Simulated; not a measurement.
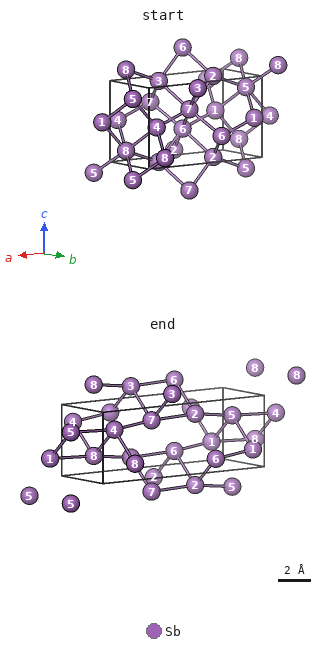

The structure of crystalline Sb (a generated structure, set up in Pnma) (coarse preliminary run) before (top) and after (bottom) a relaxation, at one scale.

Style: ball-and-stick. Shown: the cell of the calculation, from a free direction.

Computed with DFT PBE, scalar-relativistic, plane waves, PAW.

Input
```yaml
crystal:
  lattice:
    - [8.97596321, 0.0, 0.0]
    - [0.0, 4.15344769, 0.0]
    - [0.0, 0.0, 5.2145645]
  atoms:
    - { symbol: Sb, position: [0.15428299, 0.25, 0.53117698] }
    - { symbol: Sb, position: [0.34571701, 0.75, 0.03117698] }
    - { symbol: Sb, position: [0.65428299, 0.25, 0.96882302] }
    - { symbol: Sb, position: [0.84571701, 0.75, 0.46882302] }
    - { symbol: Sb, position: [0.05649999, 0.75, 0.84995002] }
    - { symbol: Sb, position: [0.44350001, 0.25, 0.34995002] }
    - { symbol: Sb, position: [0.55649999, 0.75, 0.65004998] }
    - { symbol: Sb, position: [0.94350001, 0.25, 0.15004998] }
basis:
  ecutwfc: 420
kpoints:
  mp_grid: { grid: [2, 4, 4] }
hamiltonian:
  xc: pbe
scf:
  occupations: { method: gaussian, width: 0.1 }
  lower_state_search: "off"
output:
  forces: true
  stress: true
  eigenvalues: true
relax:
  adjacent_minimum: "off"
  f_tol: 0.04
  max_steps: 70
  cell: { stress_tol: 0.4 }
```

Launched with:
```bash
dft run input.yaml --threads 1 --pin off --max-ram 2560MiB --backend cpu --events-out ev --progress --plain --runs-dir out
```

Q: Summarise the run.

A: After 28 accepted moves (34 points after the start) the energy has fallen by 6.008 eV per cell of the calculation. The largest force component goes from 1.1 to 0.0098 eV/Å. The pressure goes from 27.62 to −0.07 GPa. The line search rejected the trial steps at points 16, 21, 25 of the run, counted from 0. At 3 points the geometry stayed and the basis and grid were re-selected for the new cell (energy shift of 91.3 meV per cell of the calculation at most each time). The largest moves relative to the cell, 1.16 Å, are those of Sb5, Sb6, Sb7 and Sb8. Sb8 goes along [−2 0 3]. The volume changes by +33.1 %, with a 8.976 → 12.817 Å (+42.8 %), b 4.153 → 4.404 Å (+6.0 %), c 5.215 → 4.584 Å (−12.1 %). Some distances before and after: Sb5–Sb8 2.791 → 4.812 Å, Sb1–Sb8 2.744 → 3.463 Å, Sb1–Sb6 2.763 → 2.969 Å, Sb1–Sb5 2.801 → 2.934 Å. Near contacts open: Sb5–Sb8 (2.79 → 4.81 Å), Sb6–Sb7 (2.79 → 4.81 Å). Among the angles between lasting bonds that change: Sb5–Sb2–Sb6 119.8° → 94.5°, Sb1–Sb6–Sb2 84.8° → 94.5°. The space group stays Pnma (No. 62).

The PBE cell relaxation behind this (8 atoms in its input) took 13 min (wall time) on one thread of Arm Neoverse V1, with a peak memory of 0.63 GiB. The host was shared, and the program was a development build.
